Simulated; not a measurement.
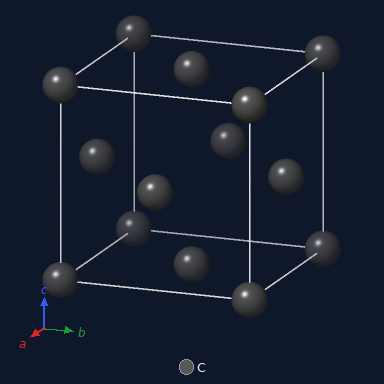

System: C, space group Fm-3m (No. 225). The picture shows the conventional cell.

Structure:
```cif
data_structure
_symmetry_space_group_name_H-M 'P 1'
_symmetry_Int_Tables_number 1
_cell_length_a 2.1955
_cell_length_b 2.1955
_cell_length_c 2.1955
_cell_angle_alpha 60.000
_cell_angle_beta 60.000
_cell_angle_gamma 60.000
_cell_volume 7.48
loop_
_atom_site_label
_atom_site_type_symbol
_atom_site_fract_x
_atom_site_fract_y
_atom_site_fract_z
_atom_site_occupancy
C1 C 0.00000 0.00000 0.00000 1
```

Calculation: plane-wave DFT, scalar-relativistic PAW made under PBE with cores redone for the functional, no dispersion; the given relaxed cell is scaled uniformly, energy at zero smearing counts from the unscaled cell, pressure at the given Fermi-Dirac smearing is positive in compression. Level: RPBE, no spin polarisation.

- wave cutoff: 420 eV
- smearing width: 0.1 eV
- k mesh: 19×19×19

V(given) is 7.48 Å³/atom.

Describe the result: the energy change per atom and pressure against V/V(given). The V/V(given) takes the values 0.88, 0.92, 0.96, 1.00, 1.04, 1.08, 1.12.

A third-order Birch–Murnaghan fit gives V0 = 7.46 Å³/atom, B0 = 144 GPa and B′ = 4.1. The energy change per atom is 57.29 meV at V/V(given) 0.88 and 41.53 meV at 1.12; the lowest computed point is at V/V(given) 1.00 (0.00 meV). The pressure falls from 22.98 GPa at V/V(given) 0.88 to −13.17 GPa at 1.12, and changes sign near 1.00.

```csv
V/V(given),energy change per atom (meV),pressure (GPa)
0.88,57.29,22.98
0.92,23.08,13.71
0.96,4.93,6.01
1.00,0.00,-0.26
1.04,5.66,-5.38
1.08,19.96,-9.64
1.12,41.53,-13.17
```

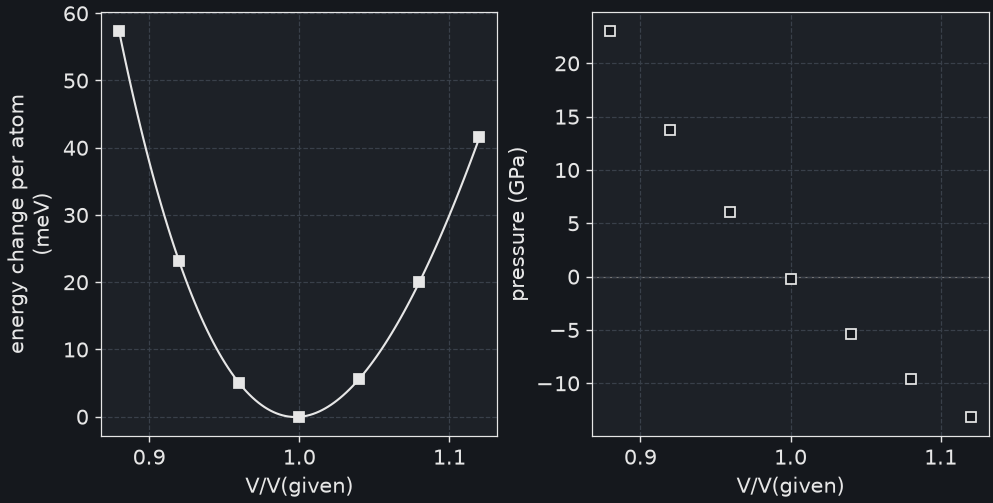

Time and hardware: 7 timed runs behind this (RPBE equation of state) took 0.42 to 0.89 s of wall time each (median 0.57 s), on 2 threads of Arm Neoverse V2. The hosts were shared, and the program was a development build.
